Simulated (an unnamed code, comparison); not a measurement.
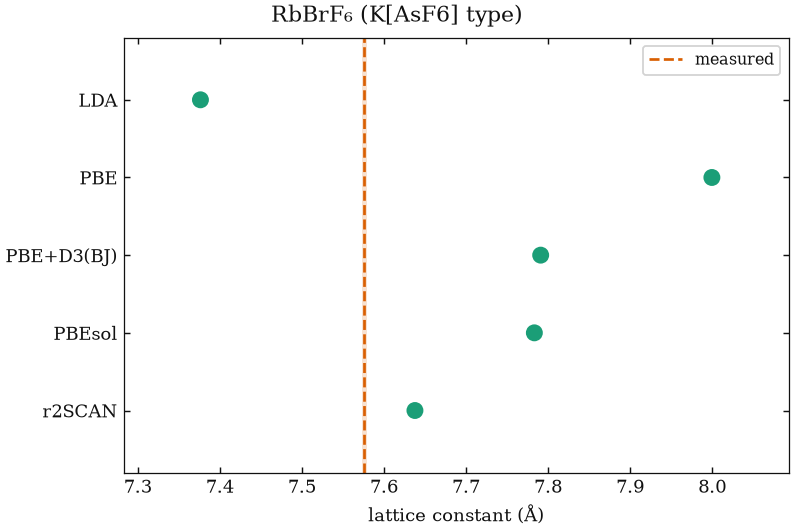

The figure shows the lattice constant a (R-3, standard setting, hexagonal axes) by several levels of theory beside the measured value for RbBrF₆ (K[AsF6] type), space group R-3 (No. 148).

Method: density functional and related methods for the ideal system with static nuclei, beside a published experiment (unnamed code).

- measurement temperature: 100 K

The measurement: single-crystal XRD; grown from BrF5 solution.

Settings: LDA: 420 eV, k mesh 6×6×6, own relaxed cell; PBE: 420 eV, k mesh 6×6×6, own relaxed cell; PBE+D3(BJ): 420 eV, k mesh 6×6×6, own relaxed cell; PBEsol: 420 eV, k mesh 6×6×6, own relaxed cell; r2SCAN: 500 eV, k mesh 6×6×6, own relaxed cell.

What is the measured value?

The measured value is 7.576 ± 0.003 Å.

Which level comes nearest, and how far is each from the measurement?

Nearest: r2SCAN. From nearest to farthest: r2SCAN 7.638 (+0.8 %); LDA 7.376 (−2.6 %); PBEsol 7.783 (+2.7 %); PBE+D3(BJ) 7.791 (+2.8 %); PBE 8.000 (+5.6 %) (values in Å).

Do the levels err to one side?

The measurement lies within the span of the levels: LDA falls short and PBE overshoots, the usual pattern of over- and underbinding.

Keep in mind: about the measurement and the calculation: same hexagonal-axes constant of the same R-3 phase; measured at 100 K, computed for static nuclei; runs made as convergence tests (coarser mesh, lower cutoff, thinner slab) are left out here.

Notes kept with the whole set of runs made for this paper; some concern runs or levels that aren't shown here:
- Warning in the output of PBE, cutoff lowered to 240 eV probe on 6×6×6, PBE, cutoff lowered to 240 eV prerelax on 6×6×6, PBE, cutoff lowered to 240 eV relax on 6×6×6: Warning: basis.ecutwfc = 240 eV is below the records' recommended 420 eV, and the density's cutoff is lower with it unless basis.ecutrho_ratio is high enough to keep the records' density cutoff: compare with a run at a higher cutoff
- The levels marked 'coarse k mesh' or 'cutoff lowered' are unconverged on purpose, to show what the saving costs.
- The runs used are flagged as follows: the cutoff lies below the one recommended for the datasets (PBE, cutoff lowered to 240 eV probe on 6×6×6, PBE, cutoff lowered to 240 eV prerelax on 6×6×6, PBE, cutoff lowered to 240 eV relax on 6×6×6).

Wall time of the runs with 8 atoms in the input, where recorded: PBE single point (3 runs), 2.6 to 5.8 s each on 1 to 4 threads; PBE cell relaxation (7 runs), 2.6 s to 3.4 min each on 1 to 4 threads; PBEsol cell relaxation, 29 s on 4 threads; PBE+D3(BJ) cell relaxation, 37 s on 4 threads; LDA cell relaxation, 41 s on 4 threads; r2SCAN cell relaxation, 50 s on 4 threads. They ran on AMD EPYC 7B13 (Zen 3) or Intel Xeon 6975P-C (Granite Rapids). Launch command of the longest: `dft run input.yaml --threads 1 --pin off --max-ram 2560MiB --backend cpu --events-out ev --progress --plain --runs-dir out`. Each time covers all that its run computed. The hosts were shared with other jobs. The unnamed code was a development build.
